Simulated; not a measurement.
Ta, as given below.

```xyz
4
Lattice="4.2079 0.0000 0.0000 0.0000 4.2079 0.0000 0.0000 0.0000 4.2079" Properties=species:S:1:pos:R:3 pbc="T T T"
Ta    0.0000    0.0000    0.0000
Ta    0.0000    2.1040    2.1040
Ta    2.1040    0.0000    2.1040
Ta    2.1040    2.1040    0.0000
```

It is based on the geometry relaxed with the program, DFT r2SCAN, scalar-relativistic, plane waves, PAW; the starting structure was generated, so it need not be a known form of this composition.

Question: Where will the first 2 clear peaks of its X-ray PDF lie (peak width σ = 0.15 Å), and from which pairs do they come?

Answer: 1. 2.97 Å: Ta–Ta at 2.98 Å
2. 4.20 Å: Ta–Ta at 4.21 Å

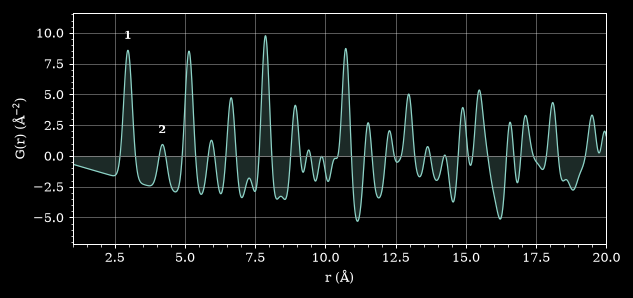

Simulated X-ray pair distribution function, G(r) = R(r)/r − 4πρ₀r, summed over the atomic distances of the structure with each pair weighted by the product of the atomic numbers (X-ray weights at Q = 0); every distance is a Gaussian of σ = 0.15 Å, damped by exp(−(Q_damp r)²/2) with Q_damp = 0.060 Å⁻¹. There is no Q-range truncation.

Run time: the r2SCAN cell relaxation behind this took 35 s of wall time on one thread (processor not recorded). The program was a development build.
